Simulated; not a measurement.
# How much does Pb in Co(0001), 2x2 scatter?, part 3 of 4

Aim: the resistance that Pb in Co(0001), 2x2 adds to the host.

unnamed code; plane-wave DFT, PBE, PAW files, collinear spin; ballistic transport by layer matching (Landauer), zero bias; PAW set soft_1 (the session's first sound run).

So far, resistivity per at.% scaled from this dense plane, with the factor 3/4 for isotropic scattering (µΩ cm): step 3 (resistance at ideal sites) 5.23.

### Step 4. Relaxing the neighbours

The neighbours of the defect are let go while the lead's layers stay on their sites, since a lead must repeat to 0.01 Å.

This step: plane-wave DFT, PBE, PAW files, collinear spin; relaxation with the lead's layers held; PAW set soft_1.

input.yaml

```yaml
crystal:
  lattice:
    - [5.0108, 0.0, 0.0]
    - [-2.5054, 4.3394800933, 0.0]
    - [0.0, 0.0, 32.7144]
  atoms:
    - { symbol: Co, position: [0.1666666667, 0.3333333333, 0.03125], spin: 2.0 }
    - { symbol: Co, position: [0.1666666667, 0.8333333333, 0.03125], spin: 2.0 }
    - { symbol: Co, position: [0.6666666667, 0.3333333333, 0.03125], spin: 2.0 }
    - { symbol: Co, position: [0.6666666667, 0.8333333333, 0.03125], spin: 2.0 }
    - { symbol: Co, position: [0.3333333333, 0.1666666667, 0.09375], spin: 2.0 }
    - { symbol: Co, position: [0.3333333333, 0.6666666667, 0.09375], spin: 2.0 }
    - { symbol: Co, position: [0.8333333333, 0.1666666667, 0.09375], spin: 2.0 }
    - { symbol: Co, position: [0.8333333333, 0.6666666667, 0.09375], spin: 2.0 }
    - { symbol: Co, position: [0.1666666667, 0.3333333333, 0.15625], spin: 2.0 }
    - { symbol: Co, position: [0.1666666667, 0.8333333333, 0.15625], spin: 2.0 }
    - { symbol: Co, position: [0.6666666667, 0.3333333333, 0.15625], spin: 2.0 }
    - { symbol: Co, position: [0.6666666667, 0.8333333333, 0.15625], spin: 2.0 }
    - { symbol: Co, position: [0.3333333333, 0.1666666667, 0.21875], spin: 2.0 }
    - { symbol: Co, position: [0.3333333333, 0.6666666667, 0.21875], spin: 2.0 }
    - { symbol: Co, position: [0.8333333333, 0.1666666667, 0.21875], spin: 2.0 }
    - { symbol: Co, position: [0.8333333333, 0.6666666667, 0.21875], spin: 2.0 }
    - { symbol: Co, position: [0.1666666667, 0.3333333333, 0.28125], spin: 2.0 }
    - { symbol: Co, position: [0.1666666667, 0.8333333333, 0.28125], spin: 2.0 }
    - { symbol: Co, position: [0.6666666667, 0.3333333333, 0.28125], spin: 2.0 }
    - { symbol: Co, position: [0.6666666667, 0.8333333333, 0.28125], spin: 2.0 }
    - { symbol: Co, position: [0.3333333333, 0.1666666667, 0.34375], spin: 2.0 }
    - { symbol: Co, position: [0.3333333333, 0.6666666667, 0.34375], spin: 2.0 }
    - { symbol: Co, position: [0.8333333333, 0.1666666667, 0.34375], spin: 2.0 }
    - { symbol: Co, position: [0.8333333333, 0.6666666667, 0.34375], spin: 2.0 }
    - { symbol: Co, position: [0.1666666667, 0.3333333333, 0.40625], spin: 2.0 }
    - { symbol: Co, position: [0.1666666667, 0.8333333333, 0.40625], spin: 2.0 }
    - { symbol: Co, position: [0.6666666667, 0.3333333333, 0.40625], spin: 2.0 }
    - { symbol: Co, position: [0.6666666667, 0.8333333333, 0.40625], spin: 2.0 }
    - { symbol: Co, position: [0.3333333333, 0.1666666667, 0.46875], spin: 2.0 }
    - { symbol: Co, position: [0.3333333333, 0.6666666667, 0.46875], spin: 2.0 }
    - { symbol: Co, position: [0.8333333333, 0.1666666667, 0.46875], spin: 2.0 }
    - { symbol: Co, position: [0.8333333333, 0.6666666667, 0.46875], spin: 2.0 }
    - { symbol: Pb, position: [0.1666666667, 0.3333333333, 0.53125] }
    - { symbol: Co, position: [0.1666666667, 0.8333333333, 0.53125], spin: 2.0 }
    - { symbol: Co, position: [0.6666666667, 0.3333333333, 0.53125], spin: 2.0 }
    - { symbol: Co, position: [0.6666666667, 0.8333333333, 0.53125], spin: 2.0 }
    - { symbol: Co, position: [0.3333333333, 0.1666666667, 0.59375], spin: 2.0 }
    - { symbol: Co, position: [0.3333333333, 0.6666666667, 0.59375], spin: 2.0 }
    - { symbol: Co, position: [0.8333333333, 0.1666666667, 0.59375], spin: 2.0 }
    - { symbol: Co, position: [0.8333333333, 0.6666666667, 0.59375], spin: 2.0 }
    - { symbol: Co, position: [0.1666666667, 0.3333333333, 0.65625], spin: 2.0 }
    - { symbol: Co, position: [0.1666666667, 0.8333333333, 0.65625], spin: 2.0 }
    - { symbol: Co, position: [0.6666666667, 0.3333333333, 0.65625], spin: 2.0 }
    - { symbol: Co, position: [0.6666666667, 0.8333333333, 0.65625], spin: 2.0 }
    - { symbol: Co, position: [0.3333333333, 0.1666666667, 0.71875], spin: 2.0 }
    - { symbol: Co, position: [0.3333333333, 0.6666666667, 0.71875], spin: 2.0 }
    - { symbol: Co, position: [0.8333333333, 0.1666666667, 0.71875], spin: 2.0 }
    - { symbol: Co, position: [0.8333333333, 0.6666666667, 0.71875], spin: 2.0 }
    - { symbol: Co, position: [0.1666666667, 0.3333333333, 0.78125], spin: 2.0 }
    - { symbol: Co, position: [0.1666666667, 0.8333333333, 0.78125], spin: 2.0 }
    - { symbol: Co, position: [0.6666666667, 0.3333333333, 0.78125], spin: 2.0 }
    - { symbol: Co, position: [0.6666666667, 0.8333333333, 0.78125], spin: 2.0 }
    - { symbol: Co, position: [0.3333333333, 0.1666666667, 0.84375], spin: 2.0 }
    - { symbol: Co, position: [0.3333333333, 0.6666666667, 0.84375], spin: 2.0 }
    - { symbol: Co, position: [0.8333333333, 0.1666666667, 0.84375], spin: 2.0 }
    - { symbol: Co, position: [0.8333333333, 0.6666666667, 0.84375], spin: 2.0 }
    - { symbol: Co, position: [0.1666666667, 0.3333333333, 0.90625], spin: 2.0 }
    - { symbol: Co, position: [0.1666666667, 0.8333333333, 0.90625], spin: 2.0 }
    - { symbol: Co, position: [0.6666666667, 0.3333333333, 0.90625], spin: 2.0 }
    - { symbol: Co, position: [0.6666666667, 0.8333333333, 0.90625], spin: 2.0 }
    - { symbol: Co, position: [0.3333333333, 0.1666666667, 0.96875], spin: 2.0 }
    - { symbol: Co, position: [0.3333333333, 0.6666666667, 0.96875], spin: 2.0 }
    - { symbol: Co, position: [0.8333333333, 0.1666666667, 0.96875], spin: 2.0 }
    - { symbol: Co, position: [0.8333333333, 0.6666666667, 0.96875], spin: 2.0 }
magnetization:
  spin_polarized: true
kpoints:
  mp_grid: { grid: [5, 5, 1] }
hamiltonian:
  xc: pbe
  pseudopotentials: { kind: paw, paw: { folder: soft_1 } }
scf:
  occupations: { method: fermi_dirac, width: 0.1 }
relax:
  f_tol: 0.03
  max_steps: 40
  constraints:
    - { sites: [0, 1, 2, 3, 4, 5, 6, 7, 8, 9, 10, 11, 12, 13, 14, 15, 16, 17, 18, 19, 44, 45, 46, 47, 48, 49, 50, 51, 52, 53, 54, 55, 56, 57, 58, 59, 60, 61, 62, 63] }
```

Run with:

```bash
$ dft run input.yaml --threads 4 --pin off --max-ram 15360MiB --backend cpu --events-out ev --progress --plain --runs-dir out
```

Numbers of over 12 decimals in the logs are rounded to 6 here.

Output:

```text
Warning: crystal.symmetry: narrowed to the stabiliser of the relax constraints — unitary ops 12 → 6; lowered at sites 20, 21, 22, 23, 44, 45, 46, 47 (the operations that carried what is held of a site onto what its image site leaves free; the constrained walk keeps no symmetry that its constraints do not admit)
[...]
Crystal: 64 atoms, lattice volume = 711.351 Å³
Basis set: ecut = 420 eV, 14011 PW (Γ), exchange–correlation on 72×72×450 points (8 copies of the dense FFT grid, shifted against one another)
Bands: 727, of which v1, the nominal top of the filled ones, is band 543 counted from 1 (542 counted from 0)
Symmetry: 6 space group operations
k-points: 5 of 25 (time reversal used)
[...]
Starting moments: Σ|m| = 126 μB on 63 of 64 sites
[...]
SCF iter   1: F=—  HF=-334829.951563 eV  |F-HF|=—  |Δ(HF+E_count)|=         —  Δρ=6.47e-2 (↑3.01e-2 ↓6.47e-2)  dr2=6.02e1  dr2_m=2.82e0  M=113.036 μB ∫|m|=118.267 μB  β_m=0.30  ethr=3.10e-3  ⟨swp⟩=6.0  Hψ=27558  notcnv=0  defer=6
[...]
SCF iter  18: F=-334854.225569 eV  HF=-334854.225576 eV  |F-HF|=7.33e-6  |Δ(HF+E_count)|=   2.03e-7  Δρ=1.27e-5 (↑4.75e-6 ↓1.27e-5)  dr2=7.55e-6  dr2_m=1.48e-7  M=102.626 μB ∫|m|=112.897 μB  ethr=1.14e-10  ⟨swp⟩=1.4  Hψ=17688  notcnv=0
SCF 1 converged in 18 iterations: F = -334854.225569 eV  dr2 = 7.55e-6
[...]
relax step   1: F+E_penalty+E_count = -334854.22556883 eV  Δ(F+E_penalty+E_count) = +0.000e0 eV  max|allowed force component| = 1.469e0 eV/Å  Δτ_max = 0.0000 Å  (18 SCF iters, dr2 threshold 2.25e-5 eV, accepted)
[...]
Starting moments: Σ|m| = 126 μB on 63 of 64 sites; this step starts from the density that it was given
[...]
iter 1 solved again at ethr=7.19e-5 eV; its pass at ethr=3.10e-3 eV (dr2=7.80e-1 eV) is discarded
[...]
SCF iter  11: F=-334854.772459 eV  HF=-334854.772552 eV  |F-HF|=9.36e-5  |Δ(HF+E_count)|=   1.16e-6  Δρ=6.03e-5 (↑1.68e-5 ↓6.03e-5)  dr2=9.78e-5  dr2_m=3.38e-6  M=102.642 μB ∫|m|=112.903 μB  ethr=3.45e-9  ⟨swp⟩=2.4  Hψ=21921  notcnv=0
SCF 2 converged in 11 iterations: F = -334854.772459 eV  dr2 = 9.78e-5
[...]
relax step   2: F+E_penalty+E_count = -334854.77245886 eV  Δ(F+E_penalty+E_count) = -5.469e-1 eV  max|allowed force component| = 7.269e-1 eV/Å  Δτ_max = 0.0887 Å  (11 SCF iters, dr2 threshold 1.00e-4 eV, accepted)
SCF iter   1: F=—  HF=-334854.990318 eV  |F-HF|=—  |Δ(HF+E_count)|=         —  Δρ=3.34e-3 (↑2.97e-3 ↓3.34e-3)  dr2=7.27e-1  dr2_m=3.96e-2  M=102.643 μB ∫|m|=112.912 μB  β_m=0.30  ethr=5.05e-4  ⟨swp⟩=5.9  Hψ=17895  notcnv=0  defer=982
[...]
SCF iter  15: F=-334854.956438 eV  HF=-334854.956439 eV  |F-HF|=1.05e-6  |Δ(HF+E_count)|=   4.50e-7  Δρ=5.40e-6 (↑2.00e-6 ↓5.40e-6)  dr2=1.10e-6  dr2_m=3.69e-8  M=102.639 μB ∫|m|=112.879 μB  ethr=1.95e-9  ⟨swp⟩=1.4  Hψ=15382  notcnv=0
SCF 3 converged in 15 iterations: F = -334854.956438 eV  dr2 = 1.10e-6
relax step   3: F+E_penalty+E_count = -334854.95643800 eV  Δ(F+E_penalty+E_count) = -1.840e-1 eV  max|allowed force component| = 8.942e-2 eV/Å  Δτ_max = 0.0850 Å  (15 SCF iters, dr2 threshold 3.30e-5 eV, accepted)
[...]
relax step   4: F+E_penalty+E_count = -334854.95932963 eV  Δ(F+E_penalty+E_count) = -2.892e-3 eV  max|allowed force component| = 4.321e-2 eV/Å  Δτ_max = 0.0098 Å  (13 SCF iters, accepted)
SCF iter   1: F=—  HF=-334854.960135 eV  |F-HF|=—  |Δ(HF+E_count)|=         —  Δρ=1.57e-4 (↑1.57e-4 ↓1.42e-4)  dr2=4.24e-4  dr2_m=6.93e-5  M=102.638 μB ∫|m|=112.876 μB  β_m=0.65  ethr=7.88e-7  ⟨swp⟩=4.8  Hψ=13133  notcnv=0  defer=1059
[...]
SCF iter  11: F=-334854.959738 eV  HF=-334854.959738 eV  |F-HF|=6.11e-8  |Δ(HF+E_count)|=   2.27e-9  Δρ=2.12e-6 (↑3.90e-7 ↓2.12e-6)  dr2=6.51e-8  dr2_m=4.93e-9  M=102.637 μB ∫|m|=112.876 μB  ethr=1.00e-12  ⟨swp⟩=1.5  Hψ=15247  notcnv=0
SCF 5 converged in 11 iterations: F = -334854.959738 eV  dr2 = 6.51e-8
relax step   5: F+E_penalty+E_count = -334854.95973821 eV  Δ(F+E_penalty+E_count) = -4.086e-4 eV  max|allowed force component| = 1.617e-3 eV/Å  Δτ_max = 0.0071 Å  (11 SCF iters, accepted)
SCF converged after 11 iterations
Magnetization: 102.6374 μB (593.8187 up, 491.1813 down)
Absolute magnetization: 112.9907 μB (∫|ρ↑−ρ↓|, with the PAW one-centre terms)
[...]
Per-site moments (μB) at R_I (Å): [(1.739226, 1.033141), (1.739369, 1.033141), (1.739369, 1.033141), (1.739369, 1.033141), (1.739393, 1.033141), (1.739393, 1.033141), (1.739393, 1.033141), (1.739411, 1.033141), (1.741239, 1.033141), (1.740959, 1.033141), (1.740959, 1.033141), (1.740959, 1.033141), (1.739523, 1.033141), (1.739523, 1.033141), (1.739523, 1.033141), (1.741153, 1.033141), (1.727566, 1.017708), (1.728166,  [...]
Free energy (F): -334854.959738 eV
[...]
Internal energy: -334853.025340 eV  (E = F + TS)
E sigma→0 (E₀):  -334853.992539 eV
Entropy (-TS):   -1.934398 eV (-30.225 meV/atom)
Fermi energy:    18.437814 eV
[...]
--- Forces (eV/Å), atoms counted from 1 ---
  atom   1  Co    -0.00000000     0.00000000     0.00156575
  atom   2  Co     0.00101952     0.00058862     0.00147107
  atom   3  Co    -0.00000000    -0.00117724     0.00147107
  atom   4  Co    -0.00101952     0.00058862     0.00147107
  atom   5  Co     0.00017854    -0.00010308    -0.00688122
  atom   6  Co     0.00000000     0.00020616    -0.00688122
  atom   7  Co    -0.00017854    -0.00010308    -0.00688122
  atom   8  Co     0.00000000    -0.00000000    -0.00514995
  atom   9  Co     0.00000000     0.00000000     0.01378104
  atom  10  Co    -0.00049258    -0.00028439     0.00858210
  atom  11  Co     0.00000000     0.00056878     0.00858210
  atom  12  Co     0.00049258    -0.00028439     0.00858210
  atom  13  Co    -0.00407349     0.00235183    -0.04226582
  atom  14  Co     0.00000000    -0.00470366    -0.04226582
  atom  15  Co     0.00407349     0.00235183    -0.04226582
  atom  16  Co    -0.00000000    -0.00000000    -0.04580213
  atom  17  Co    -0.00000000     0.00000000    -0.23946791
  atom  18  Co     0.00180855     0.00104416    -0.22172192
  atom  19  Co    -0.00000000    -0.00208833    -0.22172192
  atom  20  Co    -0.00180855     0.00104416    -0.22172192
  atom  21  Co    -0.00014659     0.00008463     0.00015610
  atom  22  Co     0.00000000    -0.00016927     0.00015610
  atom  23  Co     0.00014659     0.00008463     0.00015610
  atom  24  Co     0.00000000    -0.00000000     0.00034399
  atom  25  Co    -0.00000000     0.00000000     0.00012473
  atom  26  Co     0.00002797     0.00001615    -0.00129793
  atom  27  Co    -0.00000000    -0.00003229    -0.00129793
  atom  28  Co    -0.00002797     0.00001615    -0.00129793
  atom  29  Co     0.00083265    -0.00048073    -0.00058588
  atom  30  Co     0.00000000     0.00096146    -0.00058588
  atom  31  Co    -0.00083265    -0.00048073    -0.00058588
  atom  32  Co     0.00000000    -0.00000000     0.00161660
  atom  33  Pb    -0.00000000     0.00000000     0.00060066
  atom  34  Co    -0.00092018    -0.00053126     0.00072531
  atom  35  Co     0.00000000     0.00106253     0.00072531
  atom  36  Co     0.00092018    -0.00053126     0.00072531
  atom  37  Co    -0.00007319     0.00004226    -0.00037407
  atom  38  Co    -0.00000000    -0.00008451    -0.00037407
  atom  39  Co     0.00007319     0.00004226    -0.00037407
  atom  40  Co     0.00000000    -0.00000000     0.00083418
[...]
atom  53  Co    -0.00275669     0.00159158    -0.00746268
  atom  54  Co     0.00000000    -0.00318316    -0.00746268
  atom  55  Co     0.00275669     0.00159158    -0.00746268
  atom  56  Co     0.00000000    -0.00000000    -0.00321245
  atom  57  Co     0.00000000     0.00000000     0.00320417
  atom  58  Co    -0.00047654    -0.00027513     0.00593929
  atom  59  Co     0.00000000     0.00055026     0.00593929
  atom  60  Co     0.00047654    -0.00027513     0.00593929
  atom  61  Co    -0.00005978     0.00003451     0.00013011
  atom  62  Co     0.00000000    -0.00006903     0.00013011
  atom  63  Co     0.00005978     0.00003451     0.00013011
  atom  64  Co     0.00000000    -0.00000000    -0.00118292
  max |Σ_I F_I| component: 1.35e-5 eV/Å
--- Relaxed structure (5 steps of the walk, 5 accepted, 0 SCFs on fresh bases) ---
  F+E_penalty+E_count = -334854.95973821 eV   max|allowed force component| = 1.617e-3 eV/Å
  atoms:
    - { symbol: Co, position: [0.166667, 0.333333, 0.03125] }
    - { symbol: Co, position: [0.166667, 0.833333, 0.03125] }
    - { symbol: Co, position: [0.666667, 0.333333, 0.03125] }
    - { symbol: Co, position: [0.666667, 0.833333, 0.03125] }
    - { symbol: Co, position: [0.333333, 0.166667, 0.093750] }
    - { symbol: Co, position: [0.333333, 0.666667, 0.093750] }
    - { symbol: Co, position: [0.833333, 0.166667, 0.093750] }
    - { symbol: Co, position: [0.833333, 0.666667, 0.093750] }
    - { symbol: Co, position: [0.166667, 0.333333, 0.156250] }
    - { symbol: Co, position: [0.166667, 0.833333, 0.156250] }
    - { symbol: Co, position: [0.666667, 0.333333, 0.156250] }
    - { symbol: Co, position: [0.666667, 0.833333, 0.156250] }
    - { symbol: Co, position: [0.333333, 0.166667, 0.21875] }
    - { symbol: Co, position: [0.333333, 0.666667, 0.21875] }
    - { symbol: Co, position: [0.833333, 0.166667, 0.21875] }
    - { symbol: Co, position: [0.833333, 0.666667, 0.21875] }
    - { symbol: Co, position: [0.166667, 0.333333, 0.281250] }
    - { symbol: Co, position: [0.166667, 0.833333, 0.281250] }
    - { symbol: Co, position: [0.666667, 0.333333, 0.281250] }
    - { symbol: Co, position: [0.666667, 0.833333, 0.281250] }
    - { symbol: Co, position: [0.333570, 0.166430, 0.342298] }
    - { symbol: Co, position: [0.333570, 0.667141, 0.342298] }
    - { symbol: Co, position: [0.832859, 0.166430, 0.342298] }
    - { symbol: Co, position: [0.833333, 0.666667, 0.341971] }
    - { symbol: Co, position: [0.166667, 0.333333, 0.403536] }
    - { symbol: Co, position: [0.164790, 0.832395, 0.403769] }
    - { symbol: Co, position: [0.667605, 0.335210, 0.403769] }
    - { symbol: Co, position: [0.667605, 0.832395, 0.403769] }
    - { symbol: Co, position: [0.337503, 0.162497, 0.463232] }
    - { symbol: Co, position: [0.337503, 0.675006, 0.463232] }
    - { symbol: Co, position: [0.824994, 0.162497, 0.463232] }
    - { symbol: Co, position: [0.833333, 0.666667, 0.467408] }
    - { symbol: Pb, position: [0.166667, 0.333333, 0.530564] }
    - { symbol: Co, position: [0.168969, 0.834484, 0.530598] }
    - { symbol: Co, position: [0.665516, 0.331031, 0.530598] }
    - { symbol: Co, position: [0.665516, 0.834484, 0.530598] }
    - { symbol: Co, position: [0.337502, 0.162498, 0.597891] }
    - { symbol: Co, position: [0.337502, 0.675004, 0.597891] }
    - { symbol: Co, position: [0.824996, 0.162498, 0.597891] }
    - { symbol: Co, position: [0.833333, 0.666667, 0.593715] }
    - { symbol: Co, position: [0.166667, 0.333333, 0.657660] }
[...]
- { symbol: Co, position: [0.333333, 0.166667, 0.843750] }
    - { symbol: Co, position: [0.333333, 0.666667, 0.843750] }
    - { symbol: Co, position: [0.833333, 0.166667, 0.843750] }
    - { symbol: Co, position: [0.833333, 0.666667, 0.843750] }
    - { symbol: Co, position: [0.166667, 0.333333, 0.906250] }
    - { symbol: Co, position: [0.166667, 0.833333, 0.906250] }
    - { symbol: Co, position: [0.666667, 0.333333, 0.906250] }
    - { symbol: Co, position: [0.666667, 0.833333, 0.906250] }
    - { symbol: Co, position: [0.333333, 0.166667, 0.968750] }
    - { symbol: Co, position: [0.333333, 0.666667, 0.968750] }
    - { symbol: Co, position: [0.833333, 0.166667, 0.968750] }
    - { symbol: Co, position: [0.833333, 0.666667, 0.968750] }
```

Wall time 60 min (4 threads of Arm Neoverse V1, shared host); peak memory 6.7 GiB.

Relaxation path:

```csv
step,energy less that of the first step (eV),largest force component (eV/Å)
1,0.0000,1.4686
2,-0.5469,0.7269
3,-0.7309,0.0894
4,-0.7338,0.0432
5,-0.7342,0.0016
```

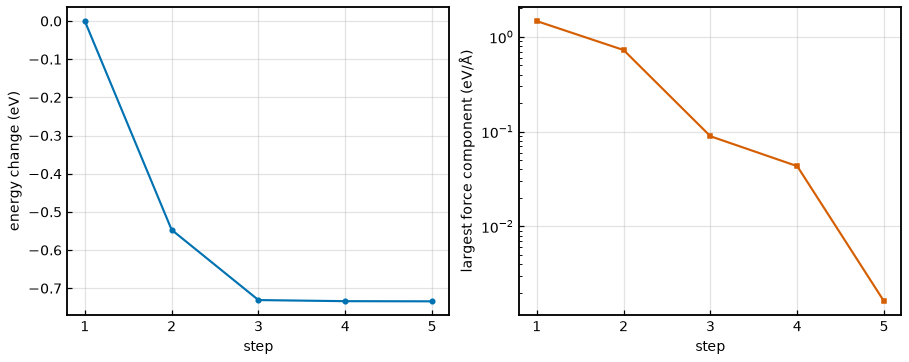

Energy and largest force along the relaxation.

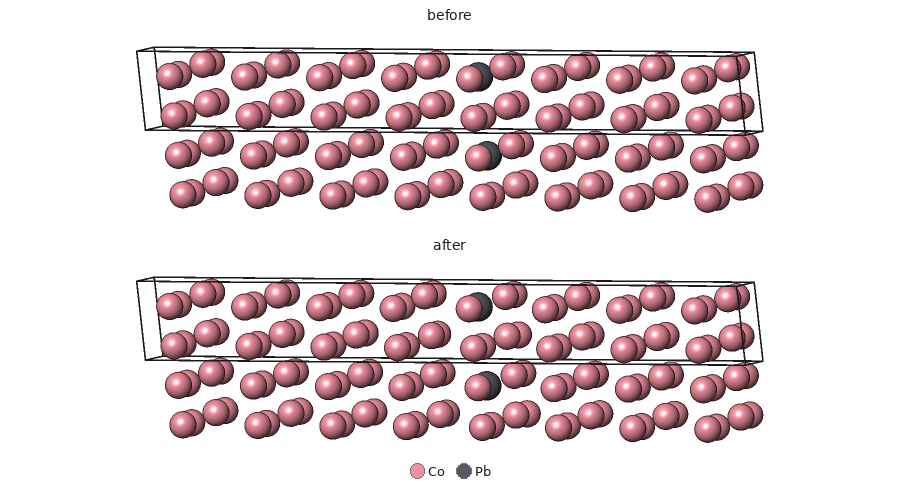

Before and after, at one scale.

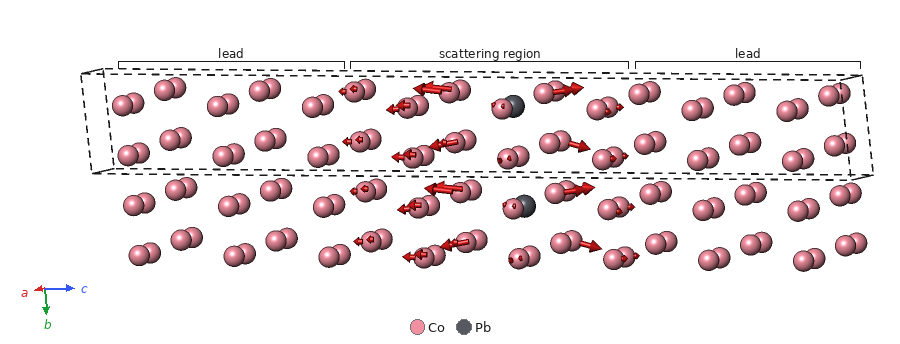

Displacements in the relaxation, exaggerated; the longest in the cell stands for 0.18 Å. 1×2×1 cells are drawn.

The atoms that moved most (Å):

```csv
atom,dx,dy,dz,length
Co29,0.031,-0.018,-0.181,0.184
Co30,0.000,0.036,-0.181,0.184
Co31,-0.031,-0.018,-0.181,0.184
Co38,0.000,0.036,0.135,0.140
Co37,0.031,-0.018,0.135,0.140
Co39,-0.031,-0.018,0.135,0.140
Co25,0.000,0.000,-0.089,0.089
Co26,-0.007,-0.004,-0.081,0.082
```

Numbers from this step:

- free energy: -334854.9597 eV
- energy at zero smearing: -334853.9925 eV

The largest force component on a free atom ends at 0.0016 eV/Å, under the tolerance of 0.03, after 5 steps.

(Continued in part 4 of 4.)

[Logs are printed without paths, hosts, clocks, repeated set-up lines and the standing remarks that a program may print on its own settings, such as how far it seeks lower states.]

[Hosts, paths, dates, database ids (printed as entryN), source tags and the programs' standing remarks are cut or masked in the printed files.]
